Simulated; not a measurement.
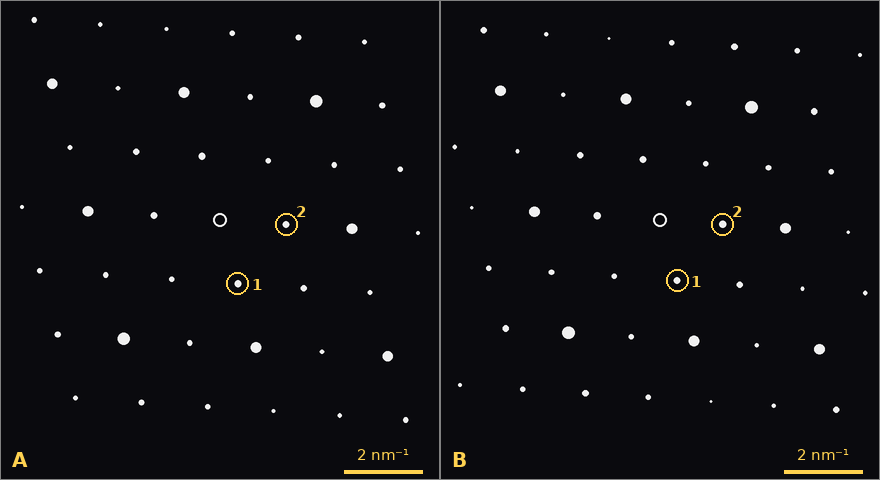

Kinematic electron diffraction patterns (200 kV, B = 0.5 Å², same scale) along [1-10] of the run's own cell, for the start and the end of one relaxation of Rb2PtBr6 with the program, DFT, PAW plane waves, pbe. k mesh 6×6×6. The start is a generated model structure, and the relaxation ends in the nearest stationary point of its symmetry, not necessarily the ground state. Spot 1 is -1 -1 -1 and spot 2 is 0 0 -1 in both.

Start structure:

```
Rb Pt Br
1.0
     0.00000    5.10141    5.10141
     5.10141    0.00000    5.10141
     5.10141    5.10141    0.00000
Rb Pt Br
2 1 6
Direct
  0.25000 0.25000 0.25000
  0.75000 0.75000 0.75000
  0.00000 0.00000 0.00000
  0.76000 0.24000 0.24000
  0.24000 0.76000 0.24000
  0.24000 0.76000 0.76000
  0.76000 0.24000 0.76000
  0.24000 0.24000 0.76000
  0.76000 0.76000 0.24000
```

Q: Which pattern belongs to the start structure, and which to the relaxed one?

A: A is the start: its cell gives d(1) = 5.891 Å, d(2) = 5.891 Å and an angle of 70.5°. B is the relaxed structure, with d(1) = 6.203 Å (+5.3 %), d(2) = 6.203 Å (+5.3 %) and 70.5°.

Q: What did the relaxation do to the structure and the energy?

A: The volume changed by +16.7 % to 34.44 Å³ an atom; with the mean shift removed, the atoms moved by up to 0.07 Å relative to the cell; the space group stayed Fm-3m (No. 225); the free energy fell by 41 meV an atom. Relaxed cell: a = 7.597 Å, b = 7.597 Å, c = 7.597 Å, α = 60.00°, β = 60.00°, γ = 60.00°.

The run behind this (9 atoms in its input) took 63 s (wall time) on 2 threads of Arm Neoverse V2. The command was `dft run input.yaml --threads 2 --pin off --max-ram 3584MiB --backend cpu --events-out ev --progress --plain --runs-dir out`. The host was shared, so the time is rough. The program was a development build.
